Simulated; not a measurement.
Structure of InSb:

```cif
data_structure
_symmetry_space_group_name_H-M 'P6_3mc'
_symmetry_Int_Tables_number 186
_cell_length_a 4.6842
_cell_length_b 4.6842
_cell_length_c 15.3684
_cell_angle_alpha 90.000
_cell_angle_beta 90.000
_cell_angle_gamma 120.000
_cell_volume 292.04
loop_
_atom_site_label
_atom_site_type_symbol
_atom_site_symmetry_multiplicity
_atom_site_Wyckoff_symbol
_atom_site_fract_x
_atom_site_fract_y
_atom_site_fract_z
_atom_site_occupancy
In1 In 2 b 0.66667 0.33333 0.99989 1
Sb1 Sb 2 b 0.66667 0.33333 0.18770 1
In2 In 2 a 0.00000 0.00000 0.25033 1
Sb2 Sb 2 a 0.00000 0.00000 0.43708 1
```

Structure used: coordinates from a relaxation with DFT PBE, scalar-relativistic, plane waves, PAW; the starting structure was generated, so it need not be a known form of this composition.

**Predict the first 2 clear peaks of the neutron G(r) with σ = 0.12 Å, and name the atom pairs.**

1. 2.87 Å: In–Sb at 2.87–2.89 Å
2. 4.69 Å: Sb–Sb at 4.68–4.71 Å; In–In at 4.68–4.70 Å

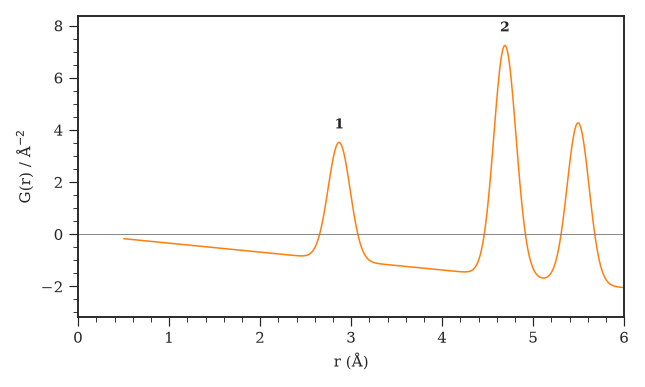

Computed neutron G(r), with each pair weighted by the product of the tabulated coherent neutron scattering lengths (natural isotope mix where the element has one) and a uniform peak width σ = 0.12 Å, damped by exp(−(Q_damp r)²/2) with Q_damp = 0.020 Å⁻¹. There is no Q-range truncation.

Cost: the PBE cell relaxation behind this (8 atoms in its input) took 5.8 min (wall time) on one thread of Arm Neoverse V1, with a peak memory of 0.82 GiB. Launch command: `dft run input.yaml --threads 1 --pin off --max-ram 2560MiB --backend cpu --events-out ev --progress --plain --runs-dir out`. The host was shared, so the time is rough. The program was a development build.
